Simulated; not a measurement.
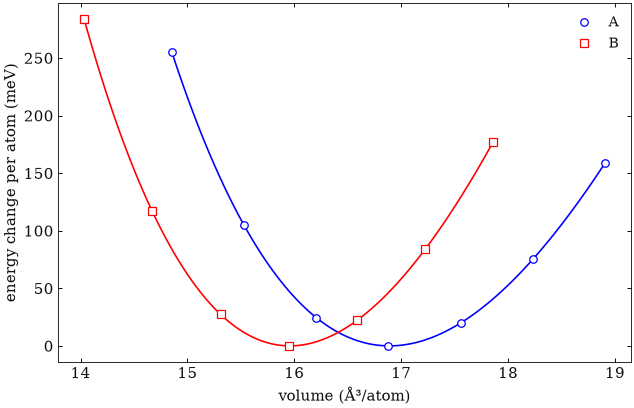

The figure compares two calculations of the energy against volume, each curve from its own zero. The first is for Os, space group Pm-3m (No. 221).

The cell holds 1 atom.

How it was computed, with an electronic-structure code: plane-wave DFT, scalar-relativistic PAW made under PBE with cores redone for the functional, no dispersion; the given relaxed cell is scaled uniformly, energy at zero smearing counts from the unscaled cell, pressure at the given Fermi-Dirac smearing is positive in compression. Level: LDA, no spin polarisation.

wave cutoff 420 eV; smearing width 0.1 eV; k mesh 14×14×14.

In the second, the level changes from LDA to revPBE, each curve being scaled from that level's own relaxed cell.

**Which of A and B is the second calculation, and what did the change do?**

A. The equilibrium volume rises from 15.96 to 16.89 Å³/atom (+5.8 %) and the bulk modulus falls from 309 to 261 GPa (−16 %). As usual, the local density approximation binds more tightly than this gradient-corrected functional.

V0 and the bulk modulus come from third-order Birch–Murnaghan fits.

Run times: 14 timed runs behind this took 0.72 to 2.7 s of wall time each (median 1.3 s), on 2 threads of Intel Xeon Platinum 8488C (Sapphire Rapids), where recorded. Some hosts were shared, so the times are rough. The program was a development build.
